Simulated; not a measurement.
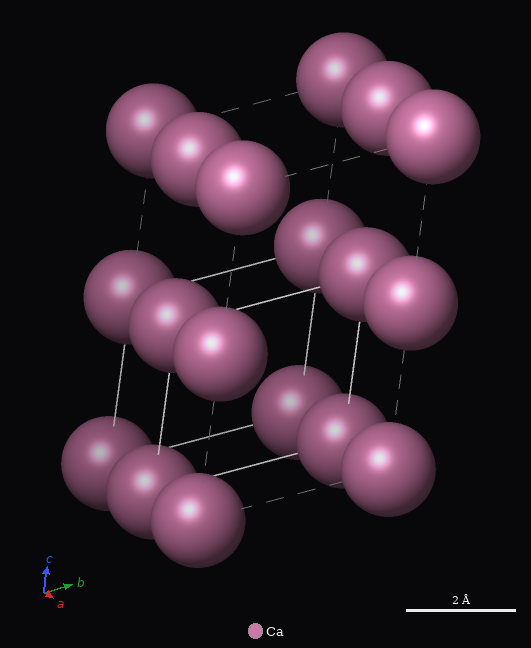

The image is a spheres-only drawing of a crystal, viewed slightly off an axis. The solid frame is a single simulation cell within a 2×1×2 block.

Input for the calculation:
```yaml
crystal:
  lattice:
    - [0.0, 2.7517917015, 2.7517917015]
    - [2.7517917015, 0.0, 2.7517917015]
    - [2.7517917015, 2.7517917015, 0.0]
  atoms:
    - { symbol: Ca, position: [0.0, 0.0, 0.0] }
basis:
  ecutwfc: 420
  ecutrho_ratio: 4
kpoints:
  mp_grid: { grid: [14, 14, 14] }
hamiltonian:
  xc: pbe
scf:
  occupations: { method: gaussian, width: 0.05 }
output:
  forces: true
  stress: true
  eigenvalues: true
  populations: true
magnetization:
  noncollinear: true
  spin_orbit: true
```

Results below were computed with DFT PBE, spin-orbit coupling, plane waves, PAW; the settings were a 420 eV plane-wave basis, a 14×14×14 k-point grid, Gaussian smearing of 0.05 eV, no moments seeded, so the run stays non-magnetic, spinor wavefunctions.

**Classify it as metallic or gapped, with the value.**

No gap: in this calculation bands cross the Fermi level.

**What pressure does the calculation give for this cell?**

The computed pressure is 0.2 GPa (compressed: it would expand).

Origin of the cell: the standard structure of this element. Earlier steps of the study may have refined or changed the cell and positions. It was run through an electronic-structure code as a DFT input.

Timing: a run of the PBE single point with spin-orbit coupling behind this took 2.8 s on 8 threads (processor not recorded). The program was a development build.
